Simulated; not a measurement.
Convergence test: the plane-wave cutoff (density cutoff scaled with it) is varied and all else is held.
The run: SnSe (Pm-3m, 2 atoms in the cell), by DFT, PBE, PAW with the program's default frozen-core files, scalar-relativistic; 12×12×12 k-mesh, Fermi–Dirac smearing of 0.03 eV.
ΔE is the free energy less its value at the largest setting, 800 eV.
Dashed lines or grey bands mark the tolerance: 1 meV/atom and 0.1 GPa.
The pressure holds the program's Pulay correction for the finite basis; without it, low cutoffs would be much further off.
Values: 250 eV, 300 eV, 350 eV, 600 eV and 800 eV.

How do the results converge (to 1 meV/atom and 0.1 GPa)?

Answer. The free energy is within 1 meV/atom of the largest setting's value from 600 eV on. It is off by 450 meV/atom at 250 eV, 31 meV/atom at 300 eV and 2.3 meV/atom at 350 eV (always above it). The pressure is within 0.1 GPa of the largest setting's value from 300 eV on. It is 0.35 GPa at 250 eV and −0.02 GPa at 800 eV. The smaller bases give higher energies, which fall towards the limit as the basis grows.

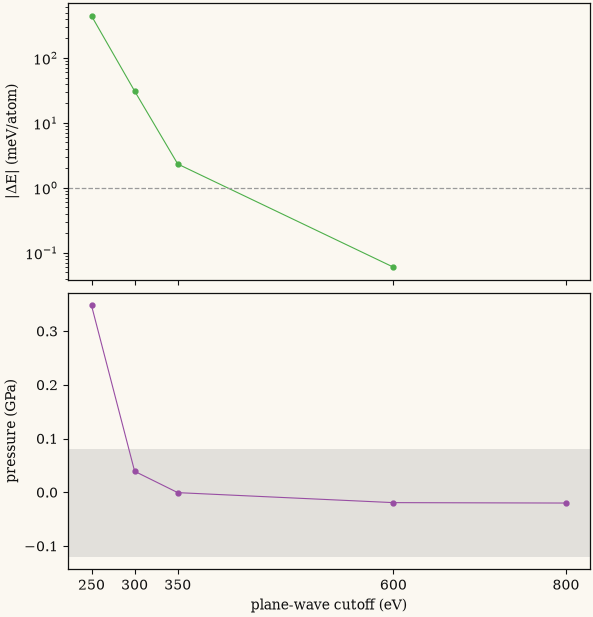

Run times: 5 timed runs behind this (inputs of 2 atoms) took 3.6 to 12 s of wall time each (median 4.9 s), on one thread of Arm Neoverse V2. Launch command: `dft run input.yaml --threads 1 --pin off --max-ram 2048MiB --backend cpu --events-out ev --progress --plain --runs-dir out`. The hosts were shared with other jobs. The program was a development build.
